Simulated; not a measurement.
# InGa3P4: what the fields show

```yaml
crystal:
  lattice:
    - [3.93260, 0.00000, 0.00000]
    - [0.00000, 7.87772, 0.00000]
    - [0.00000, 0.00000, 11.15217]
  atoms:
    - { symbol: Ga, position: [0.00000, 0.50000, 0.49966] }
    - { symbol: Ga, position: [0.00000, 0.00000, 0.99966] }
    - { symbol: Ga, position: [0.50000, 0.74979, 0.25011] }
    - { symbol: Ga, position: [0.50000, 0.24979, 0.75011] }
    - { symbol: Ga, position: [0.50000, 0.25021, 0.25011] }
    - { symbol: Ga, position: [0.50000, 0.75021, 0.75011] }
    - { symbol: In, position: [0.00000, 0.00000, 0.49934] }
    - { symbol: In, position: [0.00000, 0.50000, 0.99934] }
    - { symbol: P, position: [0.50000, 0.00000, 0.12507] }
    - { symbol: P, position: [0.50000, 0.50000, 0.62507] }
    - { symbol: P, position: [0.00000, 0.73981, 0.36985] }
    - { symbol: P, position: [0.00000, 0.23981, 0.86985] }
    - { symbol: P, position: [0.00000, 0.26019, 0.36985] }
    - { symbol: P, position: [0.00000, 0.76019, 0.86985] }
    - { symbol: P, position: [0.50000, 0.50000, 0.13599] }
    - { symbol: P, position: [0.50000, 0.00000, 0.63599] }
```

Space group Amm2; started from the ordered alloy on zincblende lattice prototype, which need not be the ambient phase.

Level of theory: DFT, HSE06, plane waves, PAW.

The density is the valence pseudo-density of a PAW calculation; it isn't the true density close to the nuclei.

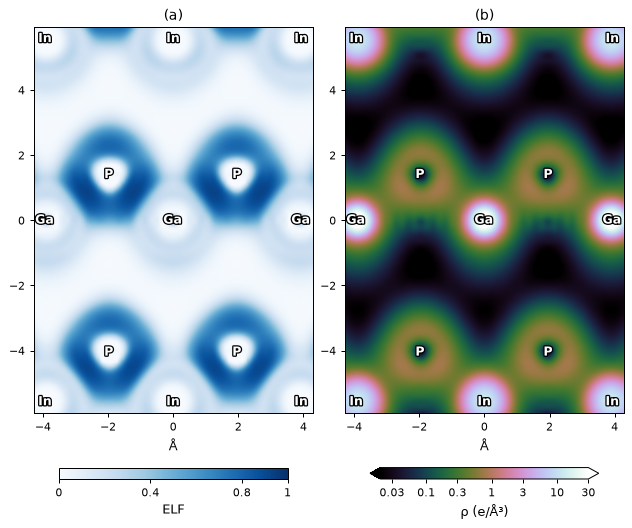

Figure 1. (a) ELF; (b) valence charge density (pseudo) on the (010) plane of the conventional cell.

What does the map show?

Answer. The plane passes through Ga, In and P nuclei.
In–P (2.49 Å): ρ at the midpoint is about 0.5 e/Å³; the ELF peaks at about 0.90 in the valence shell of P, 0.9 Å from its nucleus, and is about 0.55 at the midpoint.
Ga–P (2.41 Å): ρ is about 0.52 e/Å³ halfway; the ELF peaks at about 0.95 in the valence shell of P, 0.9 Å from its nucleus, and is about 0.80 at the midpoint.
Between the atoms the lowest density in this plane is 0.02 e/Å³.
The features right at Ga lie inside the PAW spheres, where the map follows smoothed inner orbitals and isn't to be read closely.

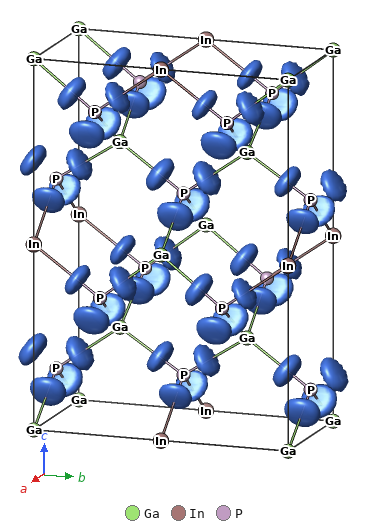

Figure 2. Isosurface of the ELF at 0.85 (blue), seen slightly off an axis. Only the valence region is drawn (cores and ρ < 0.01 e/Å³ removed). Sticks mark near contacts.

Describe the localisation domains.

Answer. The surface consists of 24 lobes of the valence shell of P pointing towards Ga (polar bonds) and eight lobes of the valence shell of P pointing towards In (polar bonds), counted in one cell of 16 atoms. Regions shared between cells count once. Along the contacts the grid gives the following. Ga–P (2.34 Å): the ELF peaks at about 0.90 between the atoms: a covalent bond.

Does the calculation give a band gap?

Answer. It is gapped, with a Kohn–Sham gap of 1.9 eV at the computed k-points, an upper bound to the gap of this method.

Time and hardware: the HSE06 single point behind this (8 atoms in its input) took 35 s of wall time on one NVIDIA H100 GPU, with 2 threads of AMD EPYC 7R13 (Zen 3). The host was shared, and the program was a development build.
